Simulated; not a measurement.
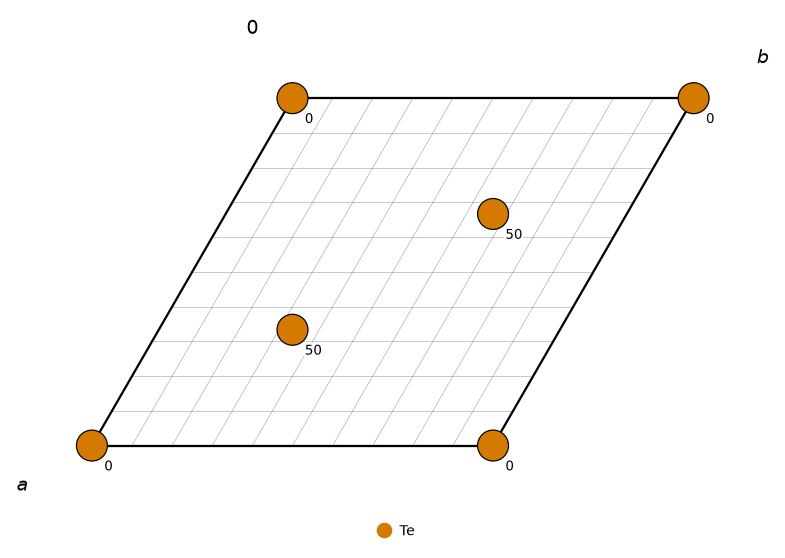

Plan of a unit cell projected along c (a down the page, b across); the numbers are heights in hundredths of c, and atoms on the cell's edges are repeated. The grid marks tenths of a and b. Source: the end point of a relaxation with DFT, RPBE, plane waves (420 eV) with PAW, scalar-relativistic; the starting structure was generated, so it need not be a known form of this composition. The drawing is computed from the coordinates (standard cell, symmetry found to 0.002 Å).

a = 5.605 Å, b = 5.605 Å, c = 3.291 Å, α = 90.00°, β = 90.00°, γ = 120.00°.

### What does the cell contain?

3 Te: Te, Z = 3.

### Which space group?

P6/mmm (No. 191), primitive hexagonal.

### Give the independent sites, coordinates to two places.

| atom | site | symmetry | x | y | z |
| --- | --- | --- | --- | --- | --- |
| Te | 1a | 6/mmm | 0.00 | 0.00 | 0.00 |
| Te | 2d | -6m2 | 0.33 | 0.67 | 0.50 |

Cost: the RPBE relaxation behind this (3 atoms in its input) needed 20 s of wall time on 2 threads (processor not recorded). The program was a development build.
